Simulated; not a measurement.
## Electronic structure of Mn$_{3}$Sn in real space

```xyz
4
Lattice="3.8557 0.0000 0.0000 0.0000 3.8557 0.0000 0.0000 0.0000 3.8557" Properties=species:S:1:pos:R:3 pbc="T T T"
Mn    1.9279    0.0000    0.0000
Mn    0.0000    1.9279    0.0000
Mn    0.0000    0.0000    1.9279
Sn    1.9279    1.9279    1.9279
```

Space group Pm-3m; a structure generated by program, which may or may not match a known phase; the SCF solution may not be the lowest one; the program warned that another magnetic order may lie lower; spin-polarised.

These are results of DFT PBE, scalar-relativistic, plane waves, PAW, not measurements.

The density is the valence pseudo-density of a PAW calculation; it isn't the true density close to the nuclei.

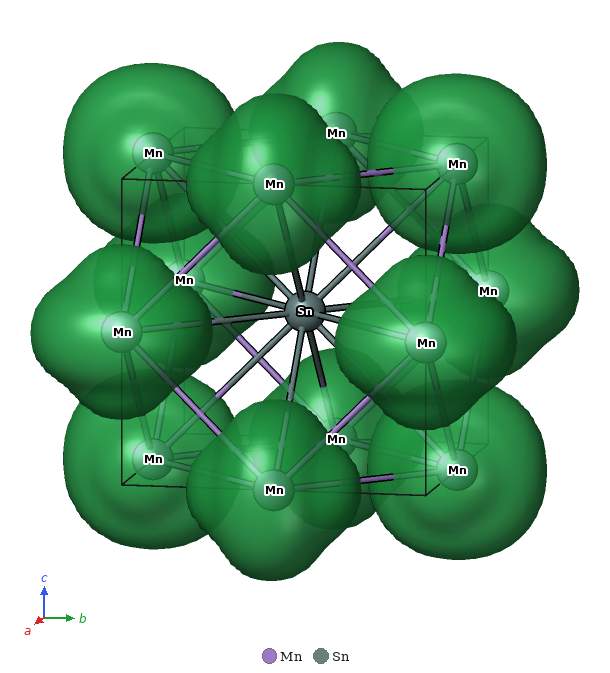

Figure 1. Isosurfaces of the spin density (up minus down) at +0.06 (green) and −0.06 e/Å³ (red), seen slightly off an axis. Sticks mark near contacts.

> Where is the spin, and how is it ordered?

The largest spin moments sit on Mn: +2.4 μB (×3) in one cell of 4 atoms, with smaller moments on other sites: Sn (up to −0.09 μB): parallel moments (a ferromagnetic arrangement) in this solution. The cell of the calculation (4 atoms) carries 7.1 μB of net spin moment. Only one sign reaches the isovalue.

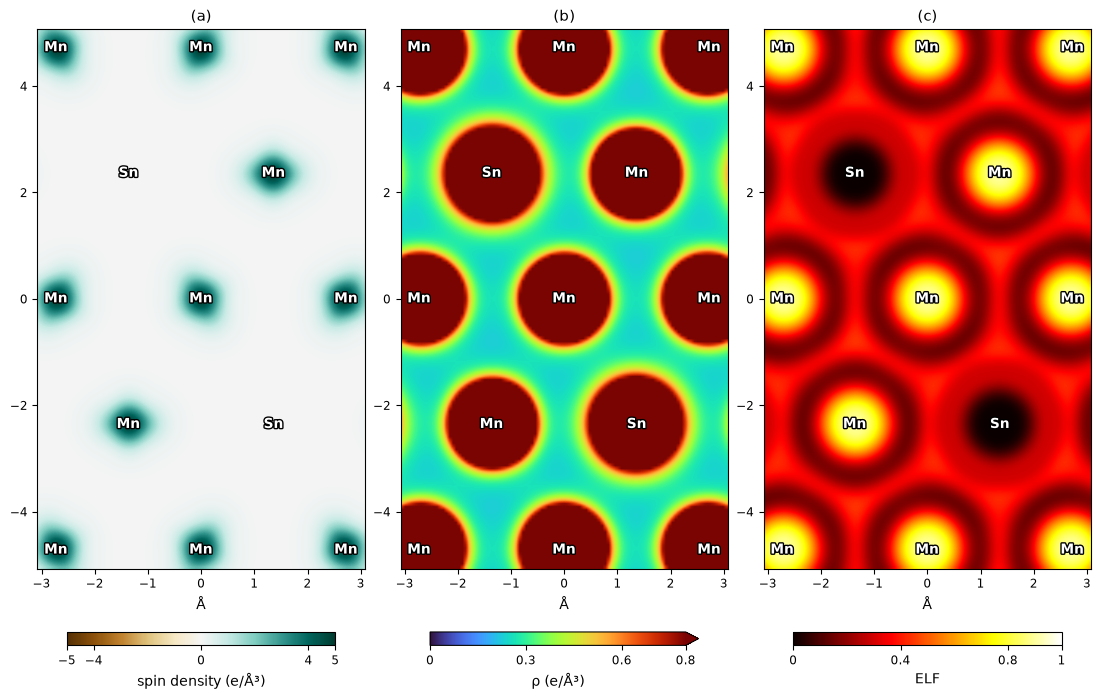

Figure 2. (a) spin density (up minus down); (b) valence electron density; (c) electron localisation function on the (111) plane of the conventional cell.

> Describe what can be read from this map.

- The plane passes through Mn and Sn nuclei.
- Mn–Mn (2.73 Å): ρ at the midpoint is about 0.26 e/Å³; the ELF is about 0.35 at the midpoint.
- Mn–Sn (2.73 Å): ρ at the midpoint is about 0.29 e/Å³; the ELF is about 0.35 at the midpoint.
- Between the atoms the lowest density in this plane is 0.23 e/Å³.
- The features right at Mn lie inside the PAW spheres, where the map follows smoothed inner orbitals and isn't to be read closely.

Time and hardware: a run of the PBE cell relaxation behind this (4 atoms in its input) took 2.6 min of wall time on one thread of Intel Xeon Platinum 8259CL (Skylake/Cascade Lake), with a peak memory of 0.65 GiB. Launch command: `dft run input.yaml --threads 1 --pin off --max-ram 2560MiB --backend cpu --events-out ev --progress --plain --runs-dir out`. The host was shared, and the program was a development build.
